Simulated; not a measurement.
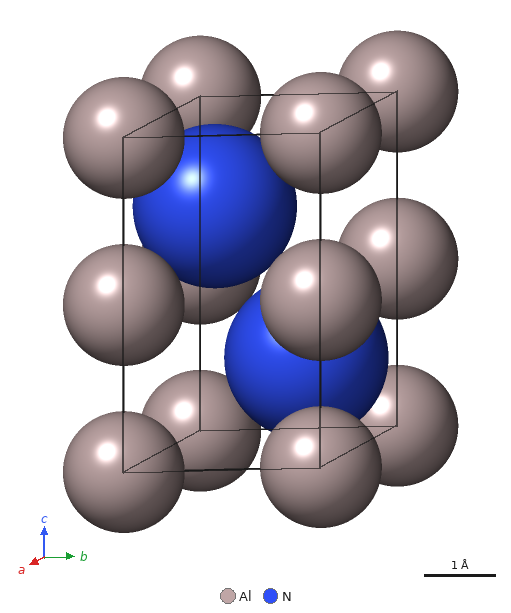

An orthographic space-filling view of the structure, slightly off an axis. The unit cell is drawn as a box.

AlN, a = 2.833 Å, b = 2.802 Å, c = 4.841 Å, α = 90.00°, β = 90.00°, γ = 118.90°. Strictly the space group is P2_1/m (No. 11, within 0.01 Å). It is a distorted form of a primitive hexagonal structure, space group P6_3/mmc (No. 194) within 0.25 Å: nickel arsenide (NiAs) type. The initial geometry was a structure type filled with these elements by a generator (whether the compound takes this form wasn't checked). The cell was then strained or its atoms displaced on purpose. It was the input of a calculation with the program.

This one geometry was computed with an electronic-structure code (DFT, plane waves, PAW) at three levels of theory: r2SCAN, HSE06 and PBE. It was relaxed with r2SCAN and then strained.

Which level gives the highest pressure at this volume, and what does that say about its equilibrium volume?

Answer. Highest: PBE (6.5 GPa), which points to the largest equilibrium volume. Lowest, with the smallest volume: HSE06 (-1.5 GPa). Levels within 0.5 GPa of each other can't be told apart.

How does the band gap change with the level of theory?

Answer. PBE: a gap of 4.85 eV, indirect; r2SCAN: a gap of 5.62 eV, indirect; HSE06: a gap of 6.24 eV, indirect.

Collect the results in a table.

Answer.
| level | cutoff (eV) | k-mesh of the run's cell | gap (eV) | pressure (GPa) |
| --- | --- | --- | --- | --- |
| r2SCAN | 500 | 12×12×6 | 5.62 | 0.2 |
| HSE06 | 420 | 9×9×4 | 6.24 | -1.5 |
| PBE | 420 | 12×12×6 | 4.85 | 6.5 |

Gaps are taken on the k-mesh, the band path or extra points of each run.

Wall time of the runs with 4 atoms in the input: PBE single point, 2.2 s; r2SCAN single point, 4.5 s; HSE06 single point, 33 s. They ran on 4 threads of Arm Neoverse V2. Launch command: `dft run input.yaml --threads 4 --pin off --max-ram 3686MiB --backend cpu --events-out ev --progress --plain --runs-dir out`. The times give a sense of scale, and aren't a controlled comparison. The hosts were shared, so the times are rough. The program was a development build.
